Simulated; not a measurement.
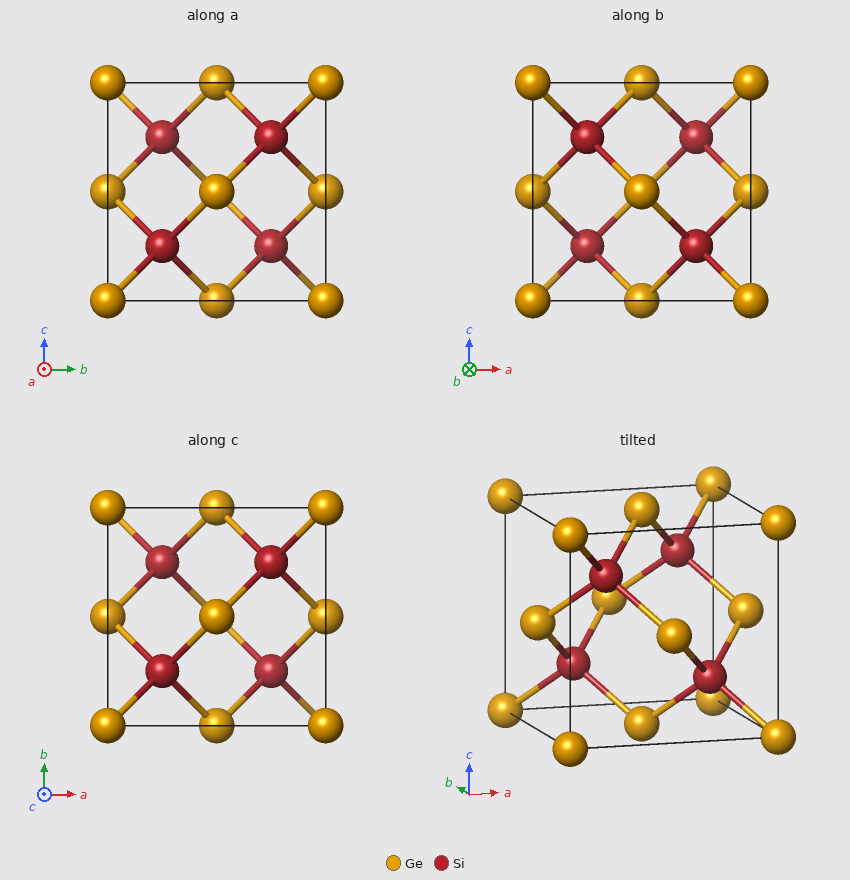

The structure above is drawn in ball-and-stick style and viewed along the a axis, along the b axis, along the c axis and slightly off an axis. Atoms at the boundary of the conventional unit cell (the box) are drawn once for each face, edge or corner they touch.

Lattice parameters: a = 5.545 Å, b = 5.545 Å, c = 5.545 Å, α = 90.00°, β = 90.00°, γ = 90.00°. Put a along x and b in the xy plane.

Question: Write the structure as a POSCAR file.

Answer:
```
Ge Si
1.0
     5.545    0.000    0.000
     0.000    5.545    0.000
     0.000    0.000    5.545
Ge Si
4 4
Direct
  0.0000 0.0000 0.0000
  0.0000 0.5000 0.5000
  0.5000 0.0000 0.5000
  0.5000 0.5000 0.0000
  0.2500 0.2500 0.7500
  0.2500 0.7500 0.2500
  0.7500 0.2500 0.2500
  0.7500 0.7500 0.7500
```

Origin of the cell: a structure type filled with these elements by a generator (whether the compound takes this form wasn't checked). Earlier steps of the study may have refined or changed the cell and positions. It went into a calculation with the program.

Time and hardware: the PBE0 single point behind this (2 atoms in its input) took 62 s (wall time) on 2 threads (processor not recorded). The program was a development build.
